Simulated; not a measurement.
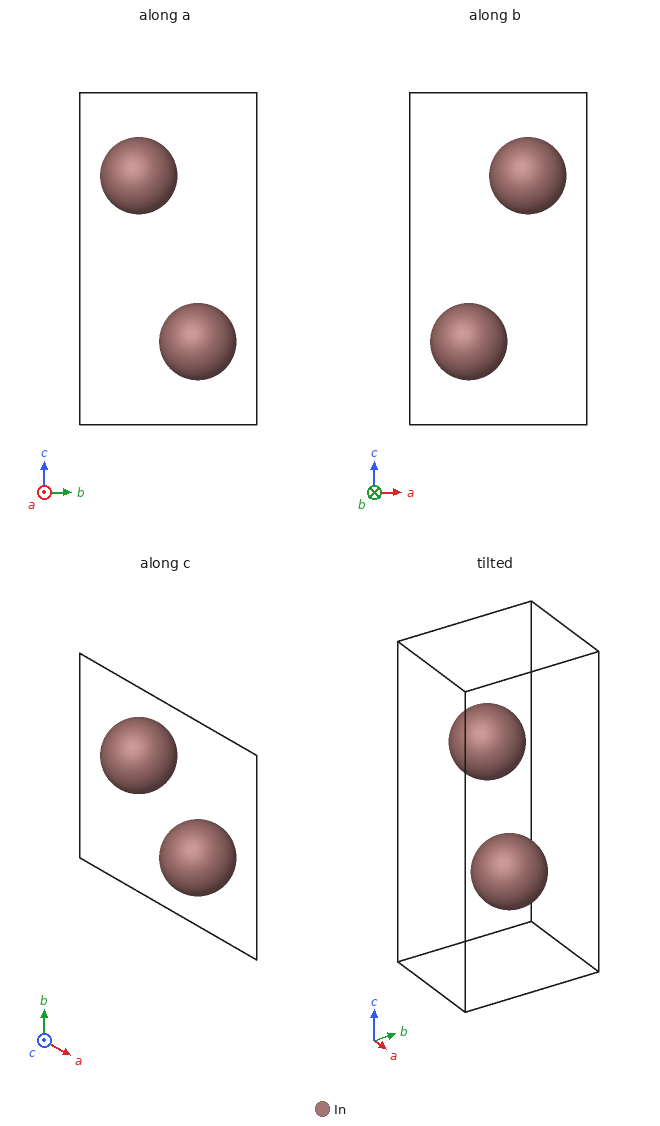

This spheres-only model is shown along the a axis, along the b axis, along the c axis and slightly off an axis. One conventional unit cell is framed, with atoms on its boundary repeated.

Lattice parameters: a = 3.4867 Å, b = 3.4867 Å, c = 5.6593 Å, α = 90.000°, β = 90.000°, γ = 120.000°.

Q: From the views, write a CIF with its space group and independent sites.

A:
```cif
data_structure
_symmetry_space_group_name_H-M 'P 63/m m c'
_symmetry_Int_Tables_number 194
_cell_length_a 3.4867
_cell_length_b 3.4867
_cell_length_c 5.6593
_cell_angle_alpha 90.000
_cell_angle_beta 90.000
_cell_angle_gamma 120.000
_cell_volume 59.58
loop_
_atom_site_label
_atom_site_type_symbol
_atom_site_symmetry_multiplicity
_atom_site_Wyckoff_symbol
_atom_site_fract_x
_atom_site_fract_y
_atom_site_fract_z
_atom_site_occupancy
In1 In 2 c 0.3333 0.6667 0.2500 1
```

Starting structure: a structure type filled with this element by a generator (whether the element takes this form wasn't checked). Earlier steps of the study may have refined or changed the cell and positions. An electronic-structure calculation with the program was run on it.

Cost: the revPBE equation of state behind this (2 atoms in its input) needed 1.8 s (wall time) on 2 threads of Arm Neoverse V2. The host was shared, and the program was a development build.
